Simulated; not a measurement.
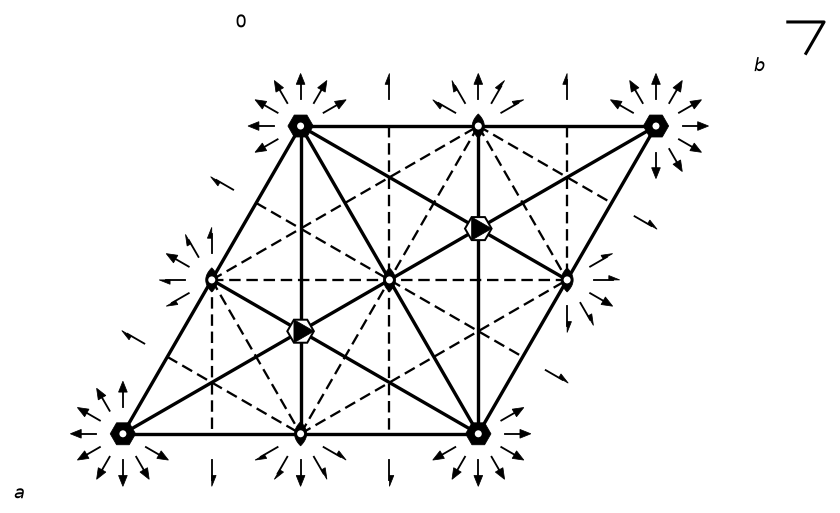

Symmetry elements of a space group, projected down c, computed from the operations of a computed or model structure of composition LaGa2, which need not be its known form.

Symbols follow the International Tables: origin at the upper left, the third axis towards the viewer; heavy, dashed, dotted, dash-dotted and dash-dot-dot lines are mirror, in-plane glide, out-of-plane glide, diagonal (n; with arrows d) and double (e) glide planes seen edge on; arrows at the rim are 2 (full head) and 2₁ (half head) axes in the plane; the corner sign is a plane parallel to the page; fractions are heights. Handed screw axes carry their printed symbol instead of tails.

Give the Hermann–Mauguin symbol and number.

Answer. No. 191, P6/mmm; primitive hexagonal, point group 6/mmm, 24 general positions a cell.

List the elements shown.

Answer. −6 axes along c at (1/3, 2/3), (2/3, 1/3); 6 axes along c at (0, 0); 2 axes along c at (0, 1/2), (1/2, 0), (1/2, 1/2); inversion centres at (0, 0), (0, 1/2), (1/2, 0), (1/2, 1/2); mirror planes holding c and [1 1 0] or [1 2 0] or [2 1 0] or [−1 1 0]; in-plane glide planes holding c and [1 1 0] or [1 2 0] or [2 1 0] or [−1 1 0]; mirror planes normal to a*, at x = 0; b glide planes normal to a*, at x = 1/2; mirror planes normal to b*, at y = 0; a glide planes normal to b*, at y = 1/2; a mirror plane normal to c at height 0; 2 axes along [1 1 0] at height 0; 2 axes along [1 2 0] at height 0; 2 axes along [2 1 0] at height 0; 2 axes along [−1 1 0] at height 0; 2 axes along a at height 0; 2 axes along b at height 0; 2₁ axes along [1 1 0] at height 0; 2₁ axes along [1 2 0] at height 0; 2₁ axes along [2 1 0] at height 0; 2₁ axes along [−1 1 0] at height 0; 2₁ axes along a at height 0; 2₁ axes along b at height 0. Heights repeat every half period; positions are (a, b) fractions, modulo 1.

Write the general positions (in any order).

Answer. x, y, z; −x, −y, −z; x−y, x, z; −x+y, −x, −z; −y, x−y, z; y, −x+y, −z; −x, −y, z; x, y, −z; −x+y, −x, z; x−y, x, −z; y, −x+y, z; −y, x−y, −z; −y, −x, −z; y, x, z; −x, −x+y, −z; x, x−y, z; −x+y, y, −z; x−y, −y, z; y, x, −z; −y, −x, z; x, x−y, −z; −x, −x+y, z; x−y, −y, −z; −x+y, y, z

The calculation behind this (3 atoms in its input) took 44 s (wall time) on one thread of Arm Neoverse V2, with a peak memory of 0.42 GiB. The command was `dft run input.yaml --threads 1 --pin off --max-ram 3072MiB --backend cpu --events-out ev --progress --plain --runs-dir out`. The host was shared, so the time is rough. The program was a development build.
